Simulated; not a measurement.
**Run report: Ca, geometry relaxation**

System: Ca (6 atoms in the cell).
Method: DFT PBE, scalar-relativistic, plane waves, PAW, no spin polarisation.

The structure was made by a generator, so it may or may not be a known phase.

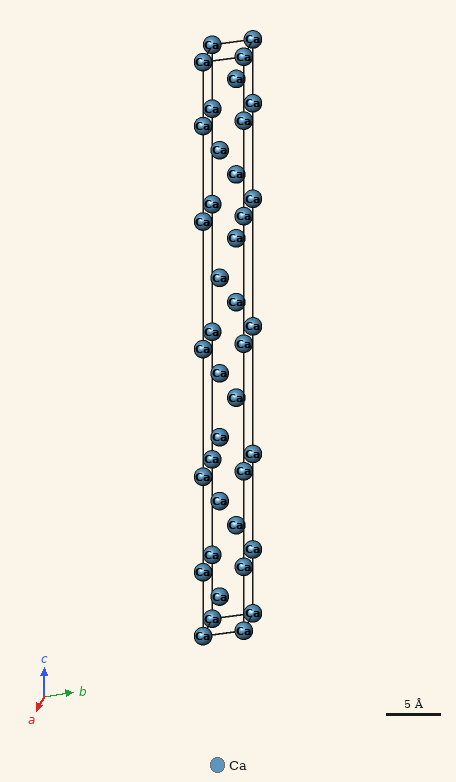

Figure 1. The starting structure (spheres-only view of the cell 3 times as large as that of the calculation, set on its symmetry axes, seen at an oblique angle).

## The input
```yaml
crystal:
  lattice:
    - [2.0145129956, 1.1630796203, 19.8416578067]
    - [-2.0145129956, 1.1630796203, 19.8416578067]
    - [0.0, -2.3261592406, 19.8416578067]
  atoms:
    - { symbol: Ca, position: [0.5, 0.5, 0.5] }
    - { symbol: Ca, position: [0.0, 0.0, 0.0] }
    - { symbol: Ca, position: [0.1112793, 0.1112793, 0.1112793] }
    - { symbol: Ca, position: [0.8887207, 0.8887207, 0.8887207] }
    - { symbol: Ca, position: [0.2776863, 0.2776863, 0.2776863] }
    - { symbol: Ca, position: [0.7223137, 0.7223137, 0.7223137] }
basis:
  ecutwfc: 420
kpoints:
  mp_grid: { grid: [12, 12, 12] }
hamiltonian:
  xc: pbe
scf:
  occupations: { method: gaussian, width: 0.1 }
output:
  forces: true
  stress: true
  eigenvalues: true
  write_density: true
  write_potential: true
  elf: true
  volumetric_format: npy
relax:
  adjacent_minimum: "off"
  f_tol: 0.01
  max_steps: 30
  cell: { stress_tol: 0.1, fix: [volume] }
```

Run on 4 threads of Intel Xeon @ 2.60GHz (Ice Lake), 24 GiB of memory available, shared host.

Launch command:
```bash
dft run input.yaml --threads 4 --pin off --max-ram 8192MiB --backend cpu --events-out ev --progress --plain --runs-dir out
```

## Log
```
basis.fft_grid_basis auto: the FFT boxes are laid along the combinations [[1, -1, 0], [0, 1, 0], [0, -1, 1]] of the cell's own vectors, 4.029, 19.978 and 4.029 Å long. The dense box has 27×135×27 points. Along the cell's own vectors, as sized, it would have 135×135×135, 25.00 times as many. Of the 12 symmetry operations that the crystal satisfies within crystal.symmetry.tolerance (time reversal apart; of a slab, those that keep its plane) the dense box along the cell's own vectors carries 12, and the one as laid loses 8 of those. basis.fft_grid_basis: typed keeps the cell's own vectors: state it where this run's energies or levels are differenced outside the engine with another run's, or held beside a run that keeps those vectors. Those combinations have planes normal to reciprocal vector 3, as the cell's own vectors have. Each planar average written beside output.write_density, output.write_potential has a row for each plane of the box: 27. The volumetric files lie along those combinations, not along the cell's own vectors: a cube or XSF file states them, and fields.json those of NumPy files.
Engine: dft, x86_64-unknown-linux-gnu
Pseudopotentials: kind: paw
Pseudopotential: Ca, paw, valence charge 10, recommended cutoff 420 eV (normal), Ca.paw
Functional definition: PBE
  parameter kappa = 0.804
  parameter beta = 0.06672455060314922
  exchange = pbe_x(kappa = kappa, mu = beta*pi^2/3)
  correlation = pbe_c(beta = beta)
Crystal: 6 atoms, lattice volume = 278.939 Å³
Basis set: ecut = 420 eV, 5473 PW (Γ), FFT grids on a1−a2, a2, −a2+a3, exchange–correlation on 54×270×54 points (8 copies of the dense FFT grid, shifted against one another)
Bands: 36, of which v1, the nominal top of the filled ones, is band 30 counted from 1 (29 counted from 0)
Symmetry: 12 space group operations
Space group: R-3m (ITA 166), of the structure as read, at distance tolerance 6.5e-5 Å
k-points: 189 of 1728
Non-local potential: Ca, projectors of the file, l = 0: 3, l = 1: 2, l = 2: 2
PAW form: soft (Blöchl's): semilocal exchange-correlation on the pseudo side does not see the compensation charge
PAW one-centre angular grid: Ca, 110 points (default); XC on 64 Gauss nodes
Initial density: superposition of atomic densities (neutral atoms: chi_scale 0, normalization atom), corrected by the library's trained network
Initial wavefunctions: pseudopotential atomic-orbital guess
Functional: x = pbe(κ = 0.804, μ = 0.2195149727645171), c = pbe(β = 0.06672455060314922)
SCF iter   1: F=—  HF=-10901.041416 eV  |F-HF|=—  |Δ(HF+E_count)|=         —  Δρ=1.20e-3  dr2=4.05e-2  ethr=1.77e-3  ⟨swp⟩=10.7  Hψ=33564  notcnv=0  defer=2
preconditioner: auto → Kerker (q_TF=auto, 2.112 Å⁻¹)  [metal: Δε(μ)=0.005 eV  Ē_g=1.987 eV  σ=0.100 eV  W_gap=0.03  n_scr=54 (ndim 8)  ℏωp=7.7 eV  f_vac=0.000  D(μ)=8.66/eV (n_scr^D=74)]
SCF iter   2: F=—  HF=-10901.045025 eV  |F-HF|=—  |Δ(HF+E_count)|=   3.61e-3  Δρ=6.84e-4  dr2=8.16e-3  ethr=6.74e-5  ⟨swp⟩=1.5  Hψ=8519  notcnv=0  defer=5
SCF iter   3: F=—  HF=-10901.044896 eV  |F-HF|=—  |Δ(HF+E_count)|=   1.29e-4  Δρ=2.64e-4  dr2=4.94e-4  ethr=1.36e-5  ⟨swp⟩=1.4  Hψ=6843  notcnv=0  defer=4
SCF iter   4: F=—  HF=-10901.044854 eV  |F-HF|=—  |Δ(HF+E_count)|=   4.16e-5  Δρ=6.49e-5  dr2=8.89e-5  ethr=8.24e-7  ⟨swp⟩=2.0  Hψ=7853  notcnv=0  defer=4
SCF iter   5: F=—  HF=-10901.045016 eV  |F-HF|=—  |Δ(HF+E_count)|=   1.62e-4  Δρ=1.55e-5  dr2=3.08e-6  ethr=1.48e-7  ⟨swp⟩=1.2  Hψ=6791  notcnv=0  defer=4
SCF iter   6: F=—  HF=-10901.045016 eV  |F-HF|=—  |Δ(HF+E_count)|=   1.91e-7  Δρ=3.69e-6  dr2=1.08e-7  ethr=5.14e-9  ⟨swp⟩=2.0  Hψ=7509  notcnv=0  defer=4
SCF iter   7: F=-10901.045016 eV  HF=-10901.045016 eV  |F-HF|=3.20e-10  |Δ(HF+E_count)|=   3.10e-8  Δρ=9.78e-7  dr2=3.51e-9  ethr=1.67e-10  ⟨swp⟩=16.2  Hψ=48291  notcnv=0
SCF 1 converged in 7 iterations: F = -10901.045016 eV  dr2 = 3.51e-9
  greatest PAW one-centre occupation: 0.996 electrons in one spin orbital (limit 2), on the Ca atom at site 1 (counted from 0), in its partial waves of l = 0
relax step   1: F+E_penalty+E_count = -10901.04501638 eV  Δ(F+E_penalty+E_count) = +0.000e0 eV  max|allowed force component| = 2.098e-3 eV/Å  Δτ_max = 0.0000 Å  P = -1.404 GPa  Ω = 278.939 Å³  fix = [volume]  reactions: volume -1.404 GPa  (7 SCF iters, dr2 threshold 1.00e-7 eV, accepted)
Initial density: handed on by an earlier stage of this run
Initial wavefunctions: pseudopotential atomic-orbital guess (no wavefunctions were taken with the density)
iter 1 solved again at ethr=3.67e-7 eV; its pass at ethr=3.10e-3 eV (dr2=2.20e-4 eV) is discarded
SCF iter   1: F=—  HF=-10901.044861 eV  |F-HF|=—  |Δ(HF+E_count)|=         —  Δρ=1.25e-6  dr2=9.80e-9  ethr=3.67e-7  ⟨swp⟩=4.8  Hψ=51697  notcnv=0
eigensolver tolerance schedule: the retry pair's looser diagonalisation over-reported the residual by 22455.20 of it (diagonalisation noise at an unbounded share of the residual, at the tolerance the schedule requests for it); recorded, not acted on — ethr = c·dr2/N_el stays at c = 1.0e-1
preconditioner: auto → Kerker (q_TF=auto, 2.112 Å⁻¹)  [metal: Δε(μ)=0.002 eV  Ē_g=1.982 eV  σ=0.100 eV  W_gap=0.01  n_scr=54 (ndim 8)  ℏωp=7.7 eV  f_vac=0.000  D(μ)=8.83/eV (n_scr^D=74)]
SCF iter   2: F=—  HF=-10901.045016 eV  |F-HF|=—  |Δ(HF+E_count)|=   1.55e-4  Δρ=8.27e-7  dr2=5.60e-9  ethr=1.63e-11  ⟨swp⟩=4.6  Hψ=17180  notcnv=0
SCF iter   3: F=—  HF=-10901.045016 eV  |F-HF|=—  |Δ(HF+E_count)|=  1.71e-10  Δρ=4.29e-7  dr2=1.11e-9  ethr=9.34e-12  ⟨swp⟩=1.0  Hψ=6805  notcnv=0
SCF iter   4: F=-10901.045016 eV  HF=-10901.045016 eV  |F-HF|=1.56e-10  |Δ(HF+E_count)|=  9.64e-11  Δρ=1.68e-7  dr2=2.21e-10  ethr=1.00e-12  ⟨swp⟩=8.1  Hψ=38213  notcnv=0
SCF 2 converged in 4 iterations: F = -10901.045016 eV  dr2 = 2.21e-10
relax step   2: F+E_penalty+E_count = -10901.04501638 eV  Δ(F+E_penalty+E_count) = -5.857e-10 eV  max|allowed force component| = 2.095e-3 eV/Å  Δτ_max = 0.0000 Å  P = -1.404 GPa  Ω = 278.939 Å³  fix = [volume]  reactions: volume -1.404 GPa  stress off target by 6.67e-2 GPa on what of the cell is left free  SCF on the basis re-selected at this cell (its energy is not comparable with the rows above)  (4 SCF iters)
```

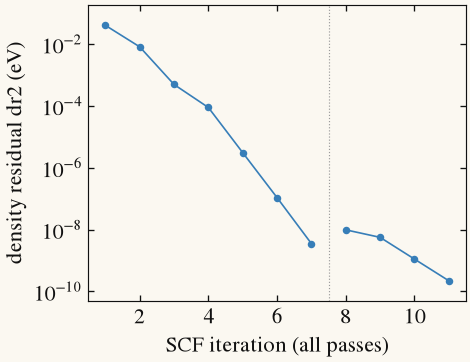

Figure 2. Convergence of the self-consistent field: density residual dr2 against the SCF iteration. The dotted lines part the SCF passes of the relaxation: geometry steps, rejected trials and re-solves on a re-selected basis. The passes take 7 and 4 iterations.

```
basis re-selected at this cell: Δ(F+E_penalty+E_count) = -5.857e-10 eV, ΔP = -0.000 GPa vs the last step (what re-selecting the basis moved, of the pressure what is left beyond the Pulay correction that the steps carried, after the strain that the cell walked since its last selection, with what the two solves' SCF thresholds leave and, on support functions, any second-order correction that the steps lacked; it is no measure of the basis error at this ecutwfc). This SCF's stress stands 6.67e-2 GPa from its target on what of the cell is left free (relax.cell.stress_tol is 1.00e-1 GPa) and its largest allowed force component is 2.09e-3 eV/Å (relax.f_tol is 1.00e-2 eV/Å): within both
SCF converged after 4 iterations
Free energy (F): -10901.045016 eV
Harris-Foulkes:  -10901.045016 eV  (|F-HF|=1.56e-10)
Internal energy: -10901.000871 eV  (E = F + TS)
E sigma→0 (E₀):  -10901.022944 eV
Entropy (-TS):   -0.044145 eV (-7.358 meV/atom)
Fermi energy:    4.319001 eV
--- Per-component energies (eV) ---
  E_band       = -1100.458410
  E_kinetic    = 1647.412786
  E_local      = -5265.716917  (includes V_loc(G=0)·N_el)
  E_nonlocal   = 381.151126
  E_hartree    = 1768.101800
  E_xc         = -812.943555
  E_vxc        = -1013.049930  (∫ρ·V_xc dr)
  E_paw        = -5149.131797  (= ΣΔE_a)
  E_vpaw       = -386.458689  (= ΣTr[D̂ρ^β])
  E_aug_tail   = -0.000036  (compensation charges beyond the density's cutoff)
  E_ewald      = -3469.874276
  E_smearing   = -0.044145  (= −TS)
  E_closure    = -0.000000  (closes the sum)
  Σ components = -10901.045016   (vs F -10901.045016, Δ=0.00e0)
--- Forces (eV/Å), atoms counted from 1 ---
  atom   1  Ca    -0.00000000     0.00000000    -0.00000000
  atom   2  Ca     0.00000000     0.00000000     0.00000000
  atom   3  Ca     0.00000000     0.00000000    -0.00209452
  atom   4  Ca    -0.00000000    -0.00000000     0.00209452
  atom   5  Ca     0.00000000     0.00000000     0.00050573
  atom   6  Ca     0.00000000    -0.00000000    -0.00050573
  max |Σ_I F_I| component: 1.08e-19 eV/Å
--- Stress (GPa, compression-positive) ---
       -1.370860       0.000000       0.000000
        0.000000      -1.370860      -0.000000
       -0.000000      -0.000000      -1.470917
  P = ⅓ Tr σ = -1.4042 GPa (-14.042 kbar)
--- Band table (eV; the first three rows and the last of 189) ---
  k-point 0: bands = ["-37.9637", "-37.9609", "-37.9580", "-37.9448", "-37.9439", "-37.9339", "-18.9751", "-18.9516", "-18.9455", "-18.9034", "-18.9024", "-18.9023", "-18.9023", "-18.8976", "-18.8976", "-18.8933", "-18.8933", "-18.8815", "-18.8815", "-18.8796", "-18.8796", "-18.8744", "-18.8681", "-18.8681", "0.4495", "0.8778", "0.8780", "2.0522", "2.0537", "3.3293", "4.0596", "5.1310", "5.1324", "6.0647", "6.0766", "6.4196"]
  k-point 1: bands = ["-37.9632", "-37.9605", "-37.9577", "-37.9444", "-37.9436", "-37.9336", "-18.9731", "-18.9511", "-18.9445", "-18.9075", "-18.9064", "-18.9045", "-18.9038", "-18.9006", "-18.8989", "-18.8960", "-18.8943", "-18.8861", "-18.8838", "-18.8828", "-18.8807", "-18.8746", "-18.8724", "-18.8691", "0.5475", "0.9497", "0.9960", "2.1006", "2.1804", "3.4241", "4.0801", "5.1101", "5.1733", "6.0092", "6.0553", "6.2968"]
  k-point 2: bands = ["-37.9619", "-37.9594", "-37.9568", "-37.9433", "-37.9426", "-37.9326", "-18.9676", "-18.9503", "-18.9429", "-18.9202", "-18.9183", "-18.9140", "-18.9078", "-18.9071", "-18.9024", "-18.9019", "-18.8983", "-18.8972", "-18.8919", "-18.8864", "-18.8839", "-18.8829", "-18.8761", "-18.8719", "0.8368", "1.2067", "1.2977", "2.3165", "2.4725", "3.6912", "4.1486", "5.1013", "5.2296", "5.8316", "5.8929", "5.9748"]
  k-point 188: bands = ["-37.9637", "-37.9609", "-37.9580", "-37.9448", "-37.9439", "-37.9339", "-18.9727", "-18.9616", "-18.9267", "-18.9244", "-18.9023", "-18.9023", "-18.8977", "-18.8977", "-18.8933", "-18.8933", "-18.8906", "-18.8815", "-18.8815", "-18.8796", "-18.8796", "-18.8763", "-18.8681", "-18.8681", "0.5523", "0.5642", "1.3881", "1.3889", "2.7952", "2.8048", "4.5235", "4.5351", "5.6428", "5.6529", "6.3520", "6.3825"]
--- Relaxed structure (1 steps of the walk, 1 accepted, 1 SCFs on fresh bases) ---
  F+E_penalty+E_count = -10901.04501638 eV   max|allowed force component| = 2.095e-3 eV/Å   (the final SCF, on the basis selected at the relaxed cell)
  cell:  # Å, volume = 278.9387 Å³
    - [2.01451299560376, 1.1630796202978293, 19.8416578067]
    - [-2.01451299560376, 1.1630796202978293, 19.8416578067]
    - [0.0, -2.3261592405956586, 19.8416578067]
  atoms:
    - { symbol: Ca, position: [0.49999999999999994, 0.49999999999999994, 0.49999999999999994] }
    - { symbol: Ca, position: [0.0, 0.0, 0.0] }
    - { symbol: Ca, position: [0.1112793, 0.1112793, 0.1112793] }
    - { symbol: Ca, position: [0.8887206999999998, 0.8887206999999998, 0.8887206999999998] }
    - { symbol: Ca, position: [0.27768629999999994, 0.27768629999999994, 0.27768629999999994] }
    - { symbol: Ca, position: [0.7223136999999998, 0.7223136999999998, 0.7223136999999998] }
```

## Trajectory as extended XYZ (Å, eV, eV/Å), 2 frames, from step=1 to step=2
```
6
Lattice="2.0145 1.1631 19.8417 -2.0145 1.1631 19.8417 0.0000 -2.3262 19.8417" Properties=species:S:1:pos:R:3:forces:R:3 step=1 energy=-10901.04502 pressure_GPa=-1.40
Ca    0.0000    0.0000   29.7625    0.0000   0.0000   0.0000
Ca    0.0000    0.0000    0.0000    0.0000   0.0000   0.0000
Ca    0.0000    0.0000    6.6239    0.0000   0.0000  -0.0021
Ca    0.0000    0.0000   52.9011    0.0000   0.0000   0.0021
Ca    0.0000    0.0000   16.5293    0.0000   0.0000   0.0005
Ca    0.0000    0.0000   42.9957    0.0000   0.0000  -0.0005
6
Lattice="2.0145 1.1631 19.8417 -2.0145 1.1631 19.8417 0.0000 -2.3262 19.8417" Properties=species:S:1:pos:R:3:forces:R:3 step=2 energy=-10901.04502 pressure_GPa=-1.40
Ca    0.0000    0.0000   29.7625    0.0000   0.0000   0.0000
Ca    0.0000    0.0000    0.0000    0.0000   0.0000   0.0000
Ca    0.0000    0.0000    6.6239    0.0000   0.0000  -0.0021
Ca    0.0000    0.0000   52.9011    0.0000   0.0000   0.0021
Ca    0.0000    0.0000   16.5293    0.0000   0.0000   0.0005
Ca    0.0000    0.0000   42.9957    0.0000   0.0000  -0.0005
```

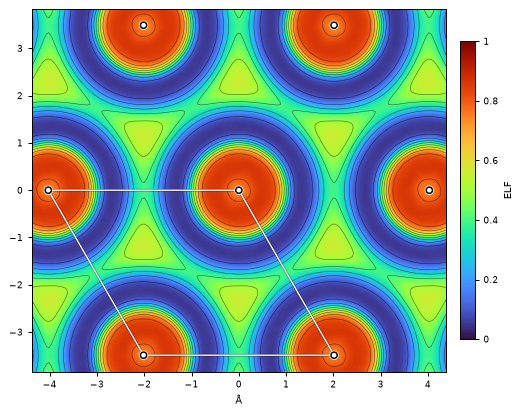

Figure 3. Electron localisation function on the (001) plane of the conventional cell. Circles mark the nuclei in the plane (Ca). The section cuts through Ca sites. Ca–Ca (4.03 Å): the ELF is about 0.40 at the midpoint (metallic bonding. The ELF has a maximum of about 0.55 in the space between the atoms. The strong features right at Ca lie inside the PAW spheres (semicore, d or f shells) and say nothing about bonding. In a PAW calculation such maps are meaningful between the atoms, not at the nuclei.

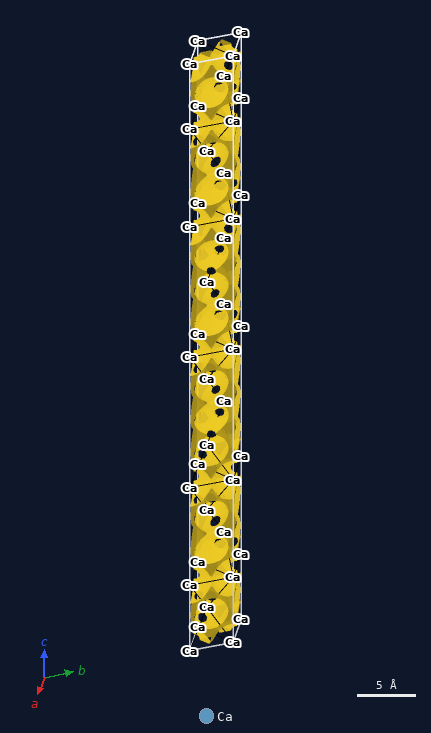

Figure 4. Isosurface of the electron localisation function at 0.45 (yellow), seen at an oblique angle. Core shells and regions of very low density are left out. Sticks mark near contacts. The outline is the cell set on symmetry axes.

## Summary

| quantity | value |
| --- | --- |
| outcome | converged |
| space group (tolerance 0.01 Å) | R-3m (166) |
| electrons treated | 60 |
| free energy | −10901.0450 eV |
| Fermi energy | 4.319 eV |
| gap on the k-point mesh | none (metallic) |
| pressure | −1.40 GPa |
| final volume | 278.94 Å³ |
| largest force (length of the vector) at the end | 0.002 eV/Å |
| final cell | a = 19.978 Å, b = 19.978 Å, c = 19.978 Å, α = 11.57°, β = 11.57°, γ = 11.57° |
| wall time | 36 s (CPU time 2.4 min) |
| peak memory | 1.6 GiB |
